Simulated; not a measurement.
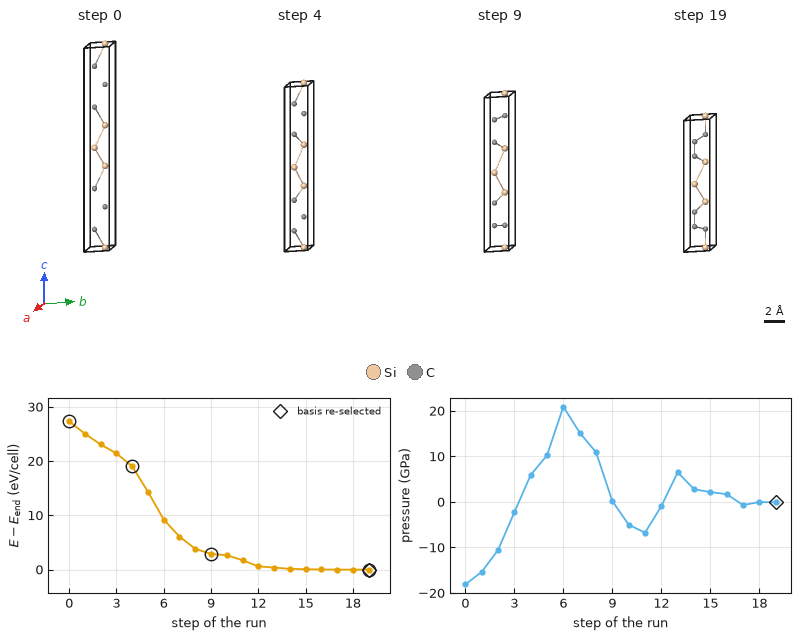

Frames of a relaxation of a crystal of Si2C3 (a generated structure, set up in P-6m2) (coarse preliminary run), marked on the history of the run. The picture is a ball-and-stick view of the cell of the calculation, seen slightly off an axis.

All numbers below come from DFT PBE, scalar-relativistic, plane waves, PAW.

Input
```yaml
crystal:
  lattice:
    - [2.70913224, 0.0, 0.0]
    - [-1.35456612, 2.34617734, 0.0]
    - [0.0, 0.0, 21.65931143]
  atoms:
    - { symbol: Si, position: [0.33333333, 0.66666667, 0.0] }
    - { symbol: Si, position: [0.33333333, 0.66666667, 0.4] }
    - { symbol: Si, position: [0.33333333, 0.66666667, 0.6] }
    - { symbol: Si, position: [0.66666667, 0.33333333, 0.5] }
    - { symbol: C, position: [0.33333333, 0.66666667, 0.2] }
    - { symbol: C, position: [0.33333333, 0.66666667, 0.8] }
    - { symbol: C, position: [0.66666667, 0.33333333, 0.1] }
    - { symbol: C, position: [0.66666667, 0.33333333, 0.3] }
    - { symbol: C, position: [0.66666667, 0.33333333, 0.7] }
    - { symbol: C, position: [0.66666667, 0.33333333, 0.9] }
basis:
  ecutwfc: 420
kpoints:
  mp_grid: { grid: [6, 6, 1] }
hamiltonian:
  xc: pbe
scf:
  occupations: { method: gaussian, width: 0.1 }
  lower_state_search: "off"
output:
  forces: true
  stress: true
  eigenvalues: true
relax:
  adjacent_minimum: "off"
  f_tol: 0.04
  max_steps: 70
  cell: { stress_tol: 0.4 }
```

Run as
```bash
dft run input.yaml --threads 1 --pin off --max-ram 2560MiB --backend cpu --events-out ev --progress --plain --runs-dir out
```

Q: What happens along the run?

A: The largest moves relative to the cell, 1.08 Å, are those of C7 and C10. C10 goes along −c. By element the largest moves are C 1.08 Å, Si 0.71 Å. The volume changes by −32.3 %, with a = b 2.709 → 2.774 Å (+2.4 %), c 21.659 → 13.978 Å (−35.5 %). Near-neighbour distances that change, for instance: C7–C8 4.332 → 1.551 Å, Si1–C5 4.332 → 1.970 Å, C5–C7 2.672 → 1.680 Å, Si2–C8 2.672 → 1.814 Å. New near contacts form, among them: C5–C7 (2.67 → 1.68 Å), C6–C10 (2.67 → 1.68 Å), C7–C8 (4.33 → 1.55 Å), C9–C10 (4.33 → 1.55 Å). The space group stays P-6m2 (No. 187). After 18 accepted moves (19 points after the start) the energy has fallen by 27.305 eV per cell of the calculation. The largest force component goes from 1.7 to 0.026 eV/Å. Pressure: −18.11 GPa at the start and −0.08 GPa at the end. The SCF was repeated once at an unchanged geometry on a basis and grid sized afresh for the cell, which shifted the energy by 8.1 meV per cell of the calculation at most. Energy changes below include the shifts from bases selected anew. From step 0 to 4: Si atoms move most (0.44 Å), volume −30.9 %, energy −8.270 eV per cell of the calculation. From step 4 to 9: C atoms move most (0.70 Å), volume +6.9 %, energy −16.158 eV per cell of the calculation. From step 9 to 19: C atoms move most (0.29 Å), volume −8.4 %, energy −2.877 eV per cell of the calculation.

| step | E − E(0), meV/atom | largest force component, eV/Å | pressure, GPa | volume, Å³/atom | note |
| --- | --- | --- | --- | --- | --- |
| 0 | 0.00 | 1.6975 | -18.11 | 13.767 |  |
| 1 | -225.91 | 2.2759 | -15.36 | 12.215 |  |
| 2 | -424.56 | 2.3652 | -10.58 | 11.043 |  |
| 3 | -588.64 | 1.8108 | -2.29 | 10.175 |  |
| 4 | -826.96 | 4.8488 | 5.91 | 9.515 |  |
| 5 | -1297.18 | 7.3313 | 10.23 | 9.190 |  |
| 6 | -1807.91 | 6.6268 | 20.92 | 8.867 |  |
| 7 | -2122.62 | 3.8428 | 15.21 | 9.141 |  |
| 8 | -2347.01 | 2.4179 | 10.91 | 9.516 |  |
| 9 | -2442.79 | 0.6187 | 0.18 | 10.172 |  |
| 10 | -2465.84 | 0.9542 | -4.99 | 10.280 |  |
| 11 | -2558.16 | 2.1132 | -6.75 | 10.114 |  |
| 12 | -2671.49 | 1.8372 | -0.92 | 9.800 |  |
| 13 | -2693.23 | 1.6106 | 6.51 | 9.329 |  |
| 14 | -2717.17 | 0.6342 | 2.79 | 9.342 |  |
| 15 | -2724.19 | 1.1655 | 2.17 | 9.259 |  |
| 16 | -2728.72 | 0.5202 | 1.69 | 9.201 |  |
| 17 | -2731.08 | 0.1647 | -0.67 | 9.346 |  |
| 18 | -2731.33 | 0.0254 | -0.02 | 9.315 |  |
| 19 | -2730.52 | 0.0260 | -0.08 | 9.315 | same geometry, new basis |

Limits of the set-up: the k-point mesh may be coarse for a cell with partly filled bands.

Cost: the PBE cell relaxation behind this (10 atoms in its input) needed 2 min of wall time on one thread of Intel Xeon at 2.5 GHz (Skylake/Cascade Lake), with a peak memory of 0.37 GiB. The host was shared, so the time is rough. The program was a development build.
